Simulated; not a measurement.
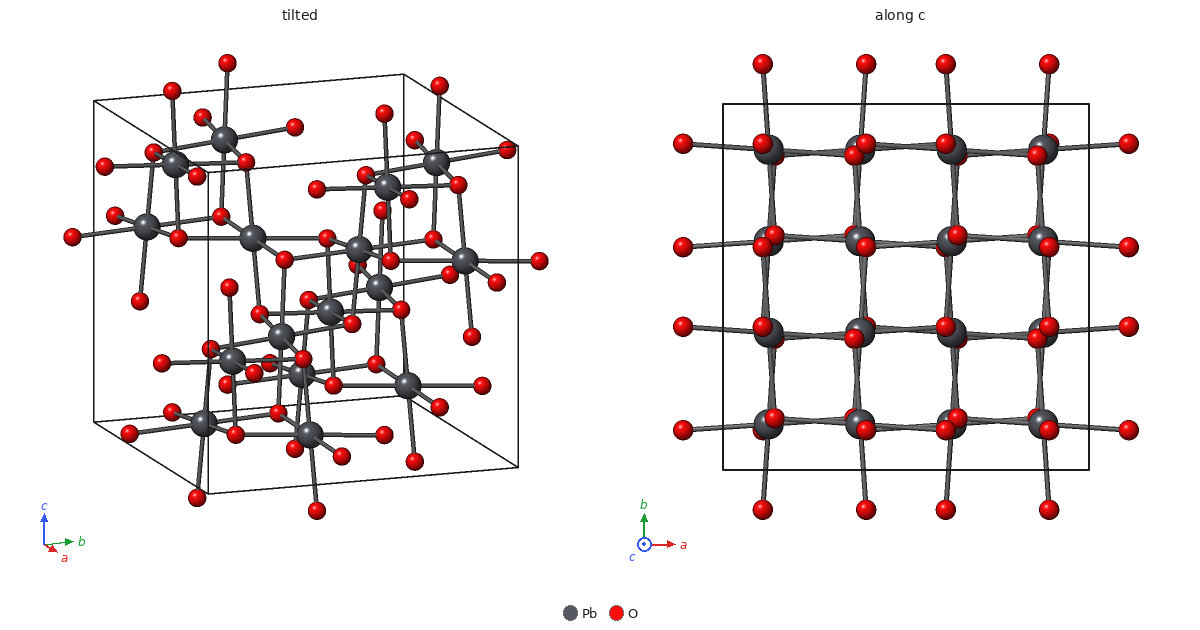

Ball-and-stick drawing of the structure, looking slightly off an axis and along the c axis. The conventional unit cell is drawn as a box. Some atoms of the next cells are drawn as well.

PbO2, space group Fd-3m (No. 227), a = 9.556 Å, b = 9.556 Å, c = 9.556 Å, α = 90.00°, β = 90.00°, γ = 90.00°. Source of the structure: a structure type filled with these elements by a generator (whether the compound takes this form wasn't checked). Earlier steps of the study may have refined or changed the cell and positions. The program was used for an electronic-structure calculation on it.

This one geometry was computed with an electronic-structure code (DFT, plane waves, PAW) at three levels of theory: LDA, r2SCAN and PBE.

Which level gives the highest pressure at this volume, and what does that say about its equilibrium volume?

Answer. Highest: PBE (0.0 GPa), which points to the largest equilibrium volume. Lowest, with the smallest volume: LDA (-6.6 GPa). Levels within 0.5 GPa of each other can't be told apart.

How does the band gap change with the level of theory?

Answer. LDA: a gap of 0.56 eV, direct; PBE: a gap of 0.67 eV, direct; r2SCAN: a gap of 0.92 eV, direct.

Collect the results in a table.

Answer.
| level | cutoff (eV) | k-mesh of the run's cell | gap (eV) | pressure (GPa) |
| --- | --- | --- | --- | --- |
| LDA | 420 | 6×6×6 | 0.56 | -6.6 |
| r2SCAN | 500 | 6×6×6 | 0.92 | -4.6 |
| PBE | 420 | 6×6×6 | 0.67 | 0.0 |

Gaps are taken on the k-mesh or band path of each run.

Wall time of the runs with 12 atoms in the input: LDA single point, 46 s; PBE single point, 46 s; r2SCAN single point, 80 s. They ran on one thread of AMD EPYC 9R14 (Zen 4). Launch command: `dft run input.yaml --threads 1 --pin off --max-ram 2560MiB --backend cpu --events-out ev --progress --plain --runs-dir out`. The times give a sense of scale, and aren't a controlled comparison. The hosts were shared, so the times are rough. The program was a development build.
